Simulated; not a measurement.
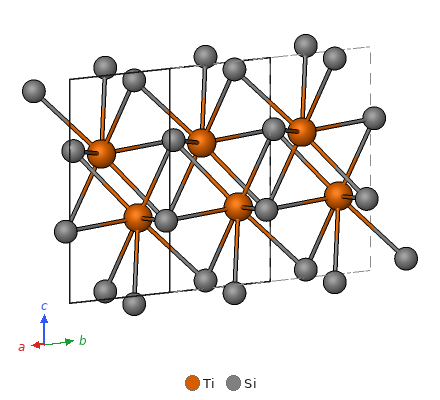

The structure, seen along [110]; the drawing may span several cells.

Structure (in its standard cell), the end point of a relaxation with the program, DFT PBE, scalar-relativistic, plane waves, PAW; the starting structure was generated, so it need not be a known form of this composition:

```yaml
crystal:
  lattice:
    - [9.36689, 0.00000, 0.00000]
    - [0.00000, 3.00861, 0.00000]
    - [-2.25021, 0.00000, 6.31639]
  atoms:
    - { symbol: Ti, position: [0.81758, 0.50000, 0.34819] }
    - { symbol: Ti, position: [0.68242, 0.00000, 0.65181] }
    - { symbol: Si, position: [0.64436, 0.00000, 0.03544] }
    - { symbol: Si, position: [0.85564, 0.50000, 0.96456] }
    - { symbol: Si, position: [0.53737, 0.50000, 0.32156] }
    - { symbol: Si, position: [0.96263, 0.00000, 0.67844] }
    - { symbol: Ti, position: [0.31758, 0.00000, 0.34819] }
    - { symbol: Ti, position: [0.18242, 0.50000, 0.65181] }
    - { symbol: Si, position: [0.14436, 0.50000, 0.03544] }
    - { symbol: Si, position: [0.35564, 0.00000, 0.96456] }
    - { symbol: Si, position: [0.03737, 0.00000, 0.32156] }
    - { symbol: Si, position: [0.46263, 0.50000, 0.67844] }
```

Predict the [110] zone-axis pattern (100 kV, kinematic, B = 0.3 Å²).

The spots form an oblique net whose two shortest vectors correspond to d = 6.32 Å and 2.85 Å, 83.8° apart. They are 0 0 1 and 1 -1 0 (weak). The pattern has symmetry 2. Reflections such as 1 -1 3, 2 -2 -3, 1 -1 -6 are allowed by the space group alone, but for these atoms absent or too weak to see.

Strongest reflections with d > 0.87 Å, one of each family (|F|² from tabulated Gaussian fits of the electron scattering factors, times a small damping for the curvature of the Ewald sphere):

```csv
hkl,d (Å),I (strongest = 100)
0 0 3,2.105,100
1 -1 -2,2.239,87
1 -1 1,2.497,48
1 -1 -5,1.204,22
3 -3 0,0.949,10
0 0 6,1.053,8
```

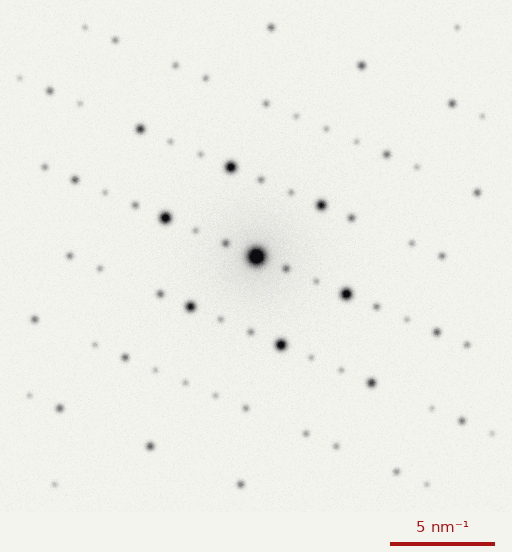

Calculated pattern, seen from the source side with [110] pointing towards the source.

The PBE cell relaxation behind this (6 atoms in its input) took 56 s of wall time on one thread of AMD EPYC 9R45 (Zen 5), with a peak memory of 0.91 GiB. The command was `dft run input.yaml --threads 1 --pin off --max-ram 2560MiB --backend cpu --events-out ev --progress --plain --runs-dir out`. The host was shared, and the program was a development build.
